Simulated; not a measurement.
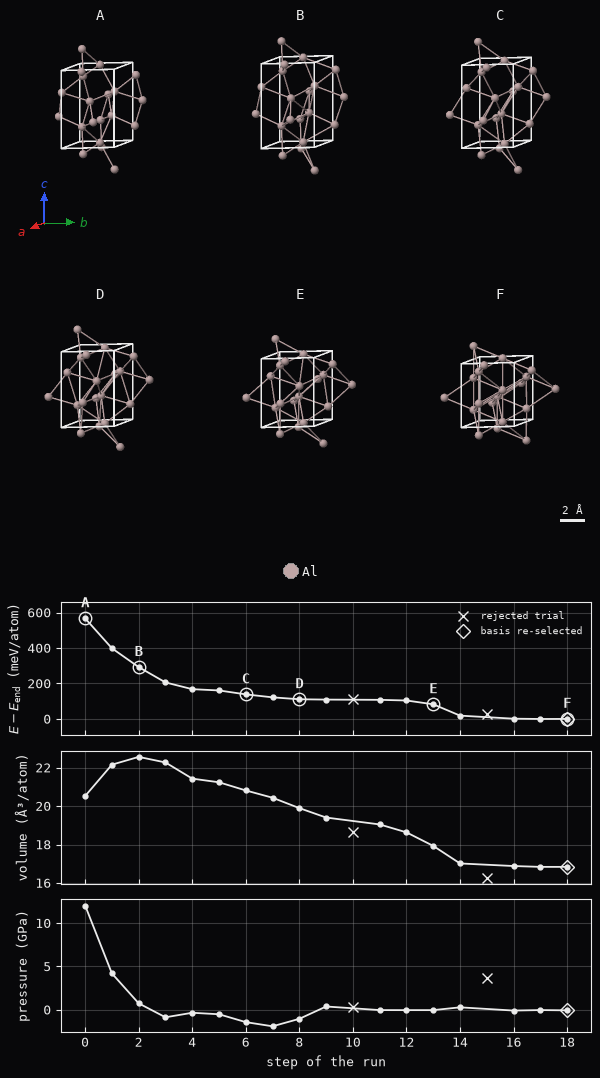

Frames of a relaxation of crystalline Al (a generated structure, set up in P3_2) (coarse preliminary run), marked on the history of the run. Style: ball-and-stick. Shown: the cell of the calculation, slightly off an axis.

Level of theory: DFT PBE, scalar-relativistic, plane waves, PAW.

Input
```yaml
crystal:
  lattice:
    - [4.59001547, 0.0, 0.0]
    - [-2.29500774, 3.97507, 0.0]
    - [0.0, 0.0, 6.74851412]
  atoms:
    - { symbol: Al, position: [0.16411406, 0.66278256, 0.34048367] }
    - { symbol: Al, position: [0.33721744, 0.5013315, 0.00715034] }
    - { symbol: Al, position: [0.4986685, 0.83588594, 0.67381701] }
    - { symbol: Al, position: [0.57438022, 0.24546047, 0.23458661] }
    - { symbol: Al, position: [0.75453953, 0.32891976, 0.90125328] }
    - { symbol: Al, position: [0.67108024, 0.42561978, 0.56791995] }
basis:
  ecutwfc: 420
kpoints:
  mp_grid: { grid: [6, 6, 4] }
hamiltonian:
  xc: pbe
scf:
  occupations: { method: gaussian, width: 0.1 }
  lower_state_search: "off"
output:
  forces: true
  stress: true
  eigenvalues: true
relax:
  adjacent_minimum: "off"
  f_tol: 0.04
  max_steps: 70
  cell: { stress_tol: 0.4 }
```

Run as
```bash
dft run input.yaml --threads 1 --pin off --max-ram 2560MiB --backend cpu --events-out ev --progress --plain --runs-dir out
```

Q: What happens along the run?

A: The largest moves relative to the cell, 1.32 Å, are those of Al1, Al2 and Al3. Al1 goes roughly along [−1 −2 0]. The volume changes by −18.0 %, with a = b 4.590 → 4.599 Å (+0.2 %), c 6.749 → 5.515 Å (−18.3 %). Among the contacts that change: Al1–Al6 5.184 → 2.816 Å, Al1–Al5 4.162 → 2.760 Å, Al4–Al5 2.361 → 3.221 Å, Al1–Al5 (another image) 3.433 → 2.756 Å. Among the angles between lasting bonds that change: Al1–Al6–Al3 114.2° → 179.9°, Al5–Al3–Al6 133.0° → 70.2°, Al1–Al6–Al3 112.0° → 70.4°. The space group (tolerance 0.01 Å) goes from P3_2 (No. 145) to P3_221 (No. 154). The energy falls by 567 meV per atom in 15 accepted moves (18 points after the start). Largest force component: 1.2 eV/Å at the start, 0.0078 eV/Å at the end. The pressure goes from 12.04 to −0.07 GPa. The line search rejected the trial steps at points 10, 15 of the run, counted from 0. The SCF was repeated once at an unchanged geometry on a basis and grid sized afresh for the cell, which shifted the energy by 0.3 meV per atom at most. The run took 2.8 min on 1 thread of Intel(R) Xeon(R) Processor @ 2.50GHz (Skylake/Cascade Lake), on a shared host, peak memory 0.38 GiB. Energy changes below include the shifts from bases selected anew. From step 0 to 2: Al atoms move most (0.31 Å), volume +9.9 %, energy −275 meV per atom. From step 2 to 6: Al atoms move most (0.59 Å), volume −7.7 %, energy −154 meV per atom. From step 6 to 8: Al atoms move most (0.12 Å), volume −4.4 %, energy −27.5 meV per atom. From step 8 to 13: Al atoms move most (0.30 Å), volume −9.9 %, energy −28.4 meV per atom. From step 13 to 18: Al atoms move most (0.29 Å), volume −6.1 %, energy −82.5 meV per atom.

| step | E − E(0), meV/atom | largest force component, eV/Å | pressure, GPa | volume, Å³/atom | note |
| --- | --- | --- | --- | --- | --- |
| 0 | 0.00 | 1.1522 | 12.04 | 20.522 |  |
| 1 | -168.89 | 0.7111 | 4.19 | 22.153 |  |
| 2 | -274.98 | 0.6011 | 0.74 | 22.558 |  |
| 3 | -361.48 | 0.4007 | -0.87 | 22.269 |  |
| 4 | -399.60 | 0.0772 | -0.35 | 21.428 |  |
| 5 | -406.78 | 0.0650 | -0.52 | 21.237 |  |
| 6 | -428.98 | 0.1204 | -1.43 | 20.813 |  |
| 7 | -445.63 | 0.1875 | -1.91 | 20.434 |  |
| 8 | -456.50 | 0.1146 | -1.05 | 19.893 |  |
| 9 | -458.36 | 0.0388 | 0.37 | 19.403 |  |
| 10 | -453.17 | 0.3517 | 0.31 | 18.639 | rejected |
| 11 | -459.73 | 0.1113 | -0.04 | 19.044 |  |
| 12 | -463.42 | 0.2231 | -0.05 | 18.633 |  |
| 13 | -484.87 | 0.3045 | -0.04 | 17.928 |  |
| 14 | -548.77 | 0.2950 | 0.28 | 17.016 |  |
| 15 | -537.62 | 0.5611 | 3.69 | 16.276 | rejected |
| 16 | -566.01 | 0.0826 | -0.10 | 16.882 |  |
| 17 | -567.70 | 0.0079 | -0.04 | 16.837 |  |
| 18 | -567.38 | 0.0078 | -0.07 | 16.837 | same geometry, new basis |
